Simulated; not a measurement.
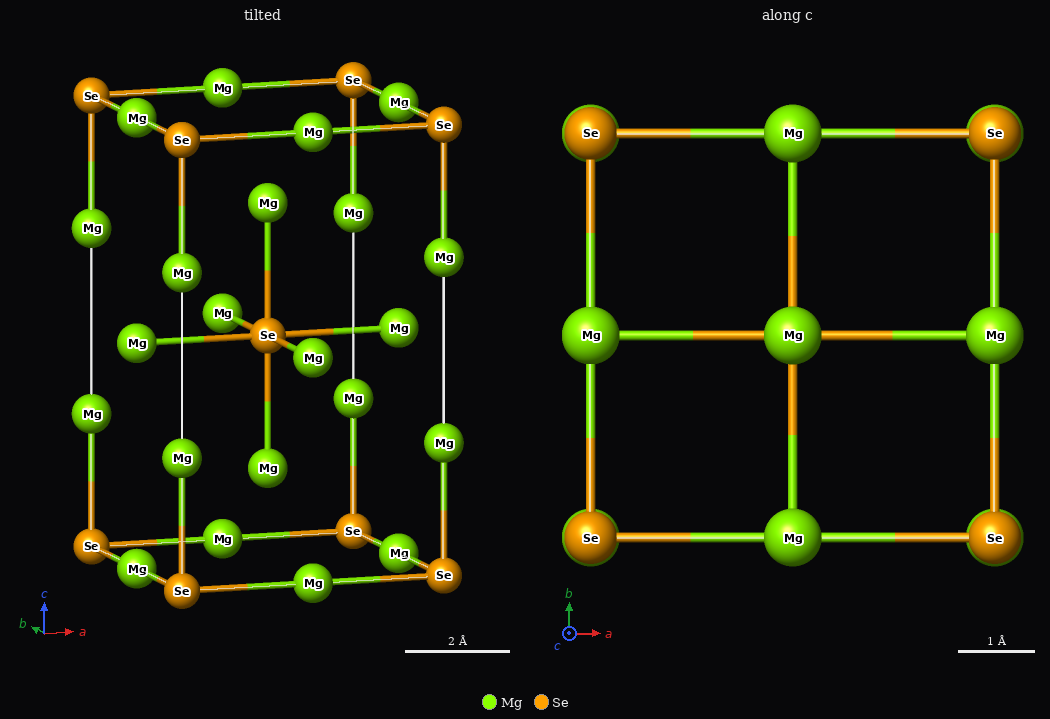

The image is a ball-and-stick drawing of a crystal, viewed slightly off an axis and along the c axis. The conventional unit cell is outlined; an atom on or near a face, edge or corner is repeated at each equivalent position. Cell: a = 5.37 Å, b = 5.37 Å, c = 8.87 Å, α = 90.00°, β = 90.00°, γ = 90.00°.

Starting structure: a structure type filled with these elements by a generator (whether the compound takes this form wasn't checked). Earlier steps of the study may have refined or changed the cell and positions. A calculation with the program used it as input.

> What structure is drawn here?

The material is Mg$_{4}$Se. Space group: I4/mmm (No. 139). Lattice: body-centred tetragonal. Content of the cell: 8 Mg, 2 Se (Z = 2). Se is coordinated by six Mg in an octahedral arrangement at about 2.6 to 2.7 Å. Mg takes two kinds of site: 4e with one Se at about 2.6 Å; 4c with two Se in a linear arrangement at about 2.7 Å. The contacts within bonding distance build Mg4Se layers parallel to (001).

Electronic-structure method: unnamed code, DFT PBE, scalar-relativistic, plane waves, PAW. Parameters: plane-wave cutoff 420 eV, k-points about 0.17 Å⁻¹ apart, Gaussian smearing of 0.1 eV, no spin polarisation.

> What is the electronic character?

No gap: in this calculation bands cross the Fermi level.

> State the Bader charges by element.

Mg +0.21 to +0.85 e; Se -2.13 e.

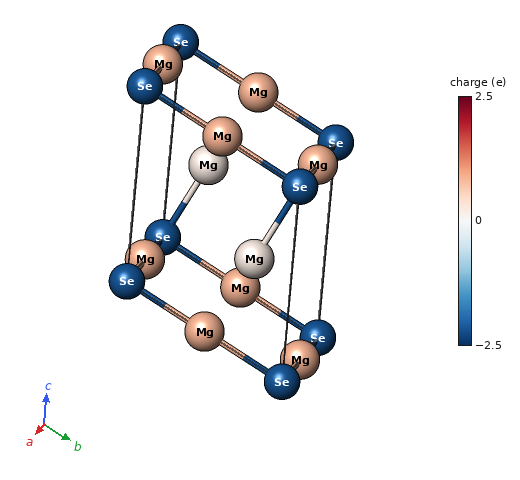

The atoms coloured by those charges. The run's cell of 5 atoms is drawn in a reduced setting, so axes and origin can differ from the first picture.

> Is the structure in equilibrium?

Yes. All forces vanish to within 0.01 eV/Å. The pressure is 0.0 GPa, close to zero.

Run time: the PBE single point behind this (5 atoms in its input) needed 1.8 min (wall time) on one thread of Arm Neoverse V2, with a peak memory of 0.76 GiB. Launch command: `dft run input.yaml --threads 1 --pin off --max-ram 2560MiB --backend cpu --events-out ev --progress --plain --runs-dir out`. The host was shared, and the program was a development build.
